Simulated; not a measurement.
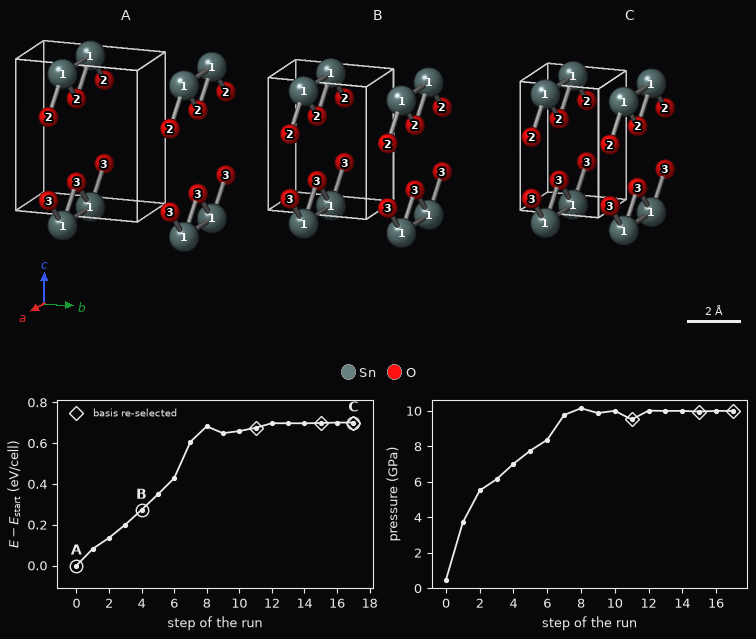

Frames of a relaxation of a crystal of SnO$_{2}$ (a generated structure, set up in Pmmm), marked on the history of the run. A ball-and-stick model of the cell of the calculation, repeated 2 × 2 × 1 with one cell outlined, seen slightly off an axis.

The run lets cell and atoms move.

The calculation used an electronic-structure code, Kohn-Sham DFT of a periodic cell, PBE, built-in PAW.

The input:
```yaml
crystal:
  lattice:
    - [3.02327, 0.0, 0.0]
    - [0.0, 4.96468, 0.0]
    - [0.0, 0.0, 5.97696]
  atoms:
    - { symbol: Sn, position: [0.5, 0.5, 0.0] }
    - { symbol: O, position: [0.0, 0.5, 0.77572] }
    - { symbol: O, position: [0.0, 0.5, 0.22428] }
hamiltonian:
  xc: pbe
  pseudopotentials: { kind: paw }
kpoints:
  mp_grid: { grid: [9, 6, 5] }
scf:
  occupations: { method: fermi_dirac, width: 0.05 }
output:
  forces: true
  stress: true
  eigenvalues: true
relax:
  f_tol: 0.01
  max_steps: 40
  cell: { stress_tol: 0.05, p_target: 10.0 }
```

Command:
```bash
dft run input.yaml --threads 2 --pin off --max-ram 5632MiB --backend cpu --events-out ev --progress --plain --runs-dir out
```

Question: Describe the path.

Answer: The largest moves relative to the cell, 0.19 Å, are those of O2 and O3. O2 goes along −c. Sn stays in place. Cell: a 3.023 → 2.989 Å (−1.1 %), b 4.965 → 3.203 Å (−35.5 %), c 5.977 → 5.082 Å (−15.0 %). Volume −45.8 %. Some distances before and after: Sn1–Sn1 3.023 → 2.989 Å, Sn1–O2 2.020 → 2.000 Å. The space group stays Pmmm (No. 47). After 14 accepted moves (17 points after the start) the energy has risen by 0.702 eV per cell of the calculation. With the target pressure of 10 GPa, the enthalpy E + pV changes by −1.861 eV per cell of the calculation. The largest force component goes from 0.00054 to under 0.0001 eV/Å. The pressure goes from 0.47 to 10.00 GPa. At 3 points the geometry stayed and the basis and grid were re-selected for the new cell (energy shift of 15.9 meV per cell of the calculation at most each time). The run took 41 s on 2 threads of Arm Neoverse V2, on a shared host, peak memory 0.4 GiB. Energy changes below include the shifts from bases selected anew. From step 0 to 4: O atoms move most (0.17 Å), volume −31.3 %, energy +0.273 eV per cell of the calculation. From step 4 to 17: O atoms move most (0.03 Å), volume −21.1 %, energy +0.428 eV per cell of the calculation.

| step | E − E(0), meV/atom | largest force component, eV/Å | pressure, GPa | volume, Å³/atom | note |
| --- | --- | --- | --- | --- | --- |
| 0 | 0.00 | 0.0005 | 0.47 | 29.904 |  |
| 1 | 27.36 | 0.0531 | 3.72 | 26.493 |  |
| 2 | 45.31 | 0.3597 | 5.51 | 24.143 |  |
| 3 | 66.87 | 0.1819 | 6.15 | 22.169 |  |
| 4 | 91.11 | 0.1159 | 7.02 | 20.546 |  |
| 5 | 116.36 | 0.0586 | 7.76 | 19.167 |  |
| 6 | 142.84 | 0.0761 | 8.37 | 18.030 |  |
| 7 | 202.32 | 0.0122 | 9.77 | 16.700 |  |
| 8 | 227.63 | 0.0293 | 10.15 | 16.235 |  |
| 9 | 216.43 | 0.0084 | 9.88 | 16.418 |  |
| 10 | 219.90 | 0.0014 | 10.00 | 16.359 |  |
| 11 | 225.21 | 0.0045 | 9.52 | 16.359 | same geometry, new basis |
| 12 | 232.75 | 0.0103 | 10.01 | 16.227 |  |
| 13 | 232.66 | 0.0077 | 10.00 | 16.228 |  |
| 14 | 232.64 | 0.0002 | 10.00 | 16.228 |  |
| 15 | 233.08 | 0.0001 | 9.96 | 16.228 | same geometry, new basis |
| 16 | 233.79 | 0.0001 | 10.00 | 16.216 |  |
| 17 | 233.84 | 0.0001 | 10.00 | 16.216 | same geometry, new basis |
